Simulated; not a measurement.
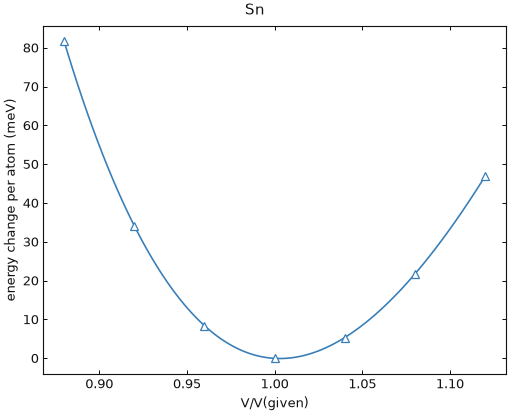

The picture above shows the energy change per atom against V/V(given) for Sn, space group P6_3/mmc (No. 194).

Starting cell:
```
Sn
1.0
     3.35728    0.00000    0.00000
    -1.67864    2.90749    0.00000
     0.00000    0.00000   11.12067
Sn
4
Direct
  0.00000 0.00000 0.00000
  0.00000 0.00000 0.50000
  0.33333 0.66667 0.25000
  0.66667 0.33333 0.75000
```

Calculation: plane-wave DFT, scalar-relativistic PAW made under PBE with cores redone for the functional, no dispersion; the given relaxed cell is scaled uniformly, energy at zero smearing counts from the unscaled cell, pressure at the given Fermi-Dirac smearing is positive in compression. Level: r2SCAN, no spin polarisation.

- wave cutoff: 500 eV
- smearing width: 0.1 eV
- k mesh: 12×12×4

V(given) is 27.14 Å³/atom.

This calculation gives: equilibrium volume 27.22 Å³/atom and bulk modulus 50.0 GPa.

Now the level changes from r2SCAN to PBE, each curve being scaled from that level's own relaxed cell. The second calculation uses wave cutoff 420 eV. Predict the effect.

The equilibrium volume rises from 27.22 to 27.98 Å³/atom (+2.8 %) and the bulk modulus falls from 50.0 to 46.2 GPa (−7.6 %).

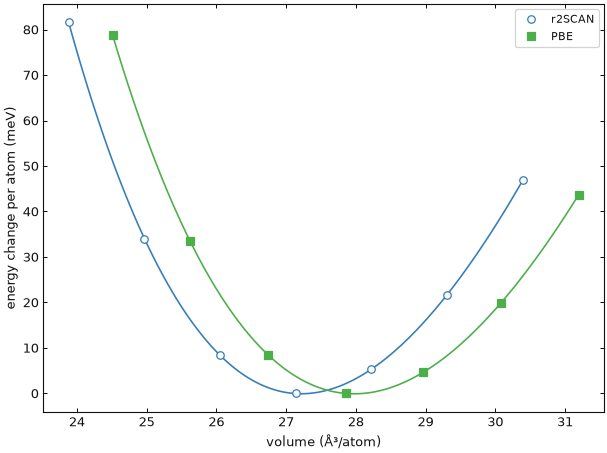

The two results together.

V0 and the bulk modulus come from third-order Birch–Murnaghan fits.

Wall time of the runs with 4 atoms in the input: PBE equation of state (7 runs), 15 to 17 s each; r2SCAN equation of state (7 runs), 27 to 50 s each. They ran on one thread of Intel Xeon Platinum 8259CL (Skylake/Cascade Lake). This isn't a like-for-like benchmark. The hosts were shared, so the times are rough. The program was a development build.
